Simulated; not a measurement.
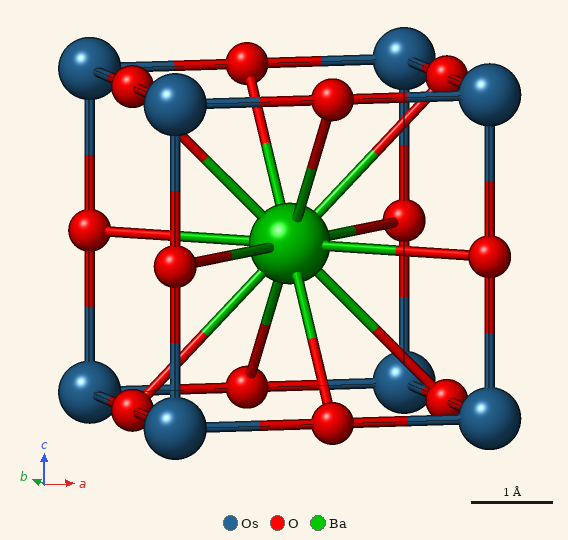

Ball-and-stick drawing of the structure, looking slightly off an axis. Lines trace the edges of the simulation cell.

```yaml
crystal:
  lattice:
    - [4.02422, 0.00000, 0.00000]
    - [0.00000, 4.02422, 0.00000]
    - [0.00000, 0.00000, 4.02422]
  atoms:
    - { symbol: Os, position: [0.00000, 0.00000, 0.00000] }
    - { symbol: O, position: [0.50000, 0.00000, 0.00000] }
    - { symbol: O, position: [0.00000, 0.50000, 0.00000] }
    - { symbol: O, position: [0.00000, 0.00000, 0.50000] }
    - { symbol: Ba, position: [0.50000, 0.50000, 0.50000] }
```

Theory: DFT, PAW plane waves, PBE+U. Numerical settings: an energy cutoff of 420 eV, a 5×5×5 grid in reciprocal space, Fermi-Dirac smearing of 0.04 eV, U_eff = 2.35 eV on Os d, collinear spins. The state is ferromagnetic.

**What charge does Bader's analysis assign to each element?**

Ba +1.55 e; Os +1.85 e; O -1.14 e.

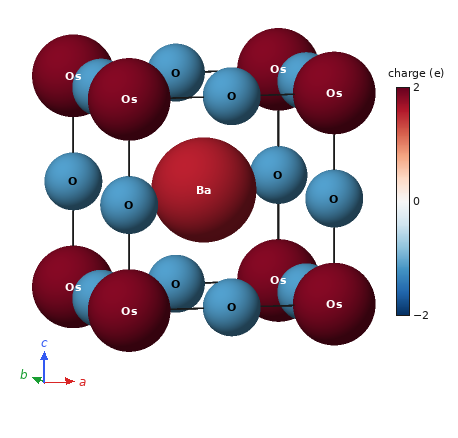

The atoms coloured by those charges.

What is drawn is a generated cell, made by putting these elements into a known structure type (the compound may or may not exist in this form); it hasn't been relaxed. It was run through an electronic-structure code as a DFT input.

Cost: the run behind this (5 atoms in its input) took 51 s (wall time) on one thread (processor not recorded). The program was a development build.
